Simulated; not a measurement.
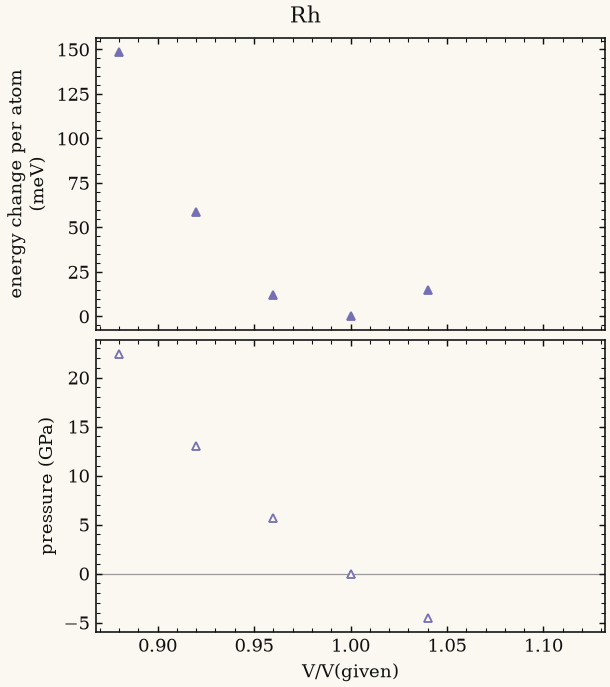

Plotted: energy change per atom and pressure against V/V(given) for Rh, space group Fd-3m (No. 227).

Cell as given: a = 3.901 Å, b = 3.901 Å, c = 3.901 Å, α = 60.00°, β = 60.00°, γ = 60.00°; 2 atoms.

Method: plane-wave DFT, scalar-relativistic PAW made under PBE with cores redone for the functional, no dispersion; the given relaxed cell is scaled uniformly, energy at zero smearing counts from the unscaled cell, pressure at the given Fermi-Dirac smearing is positive in compression. Level: PBE, no spin polarisation.

- wave cutoff: 420 eV
- smearing width: 0.1 eV
- k mesh: 11×11×11

V(given) is 20.99 Å³/atom.

The points at V/V(given) 1.08 and 1.12 are left out of the plot. What values does the calculation give there?

```csv
V/V(given),energy change per atom (meV),pressure (GPa)
1.08,51,-8.05
1.12,102,-10.73
```

Time and hardware: 7 timed runs behind this (PBE equation of state; inputs of 2 atoms) needed 2.5 to 5 s of wall time each (median 3 s), on one thread of Intel Xeon Platinum 8259CL (Skylake/Cascade Lake). The hosts were shared with other jobs. The program was a development build.
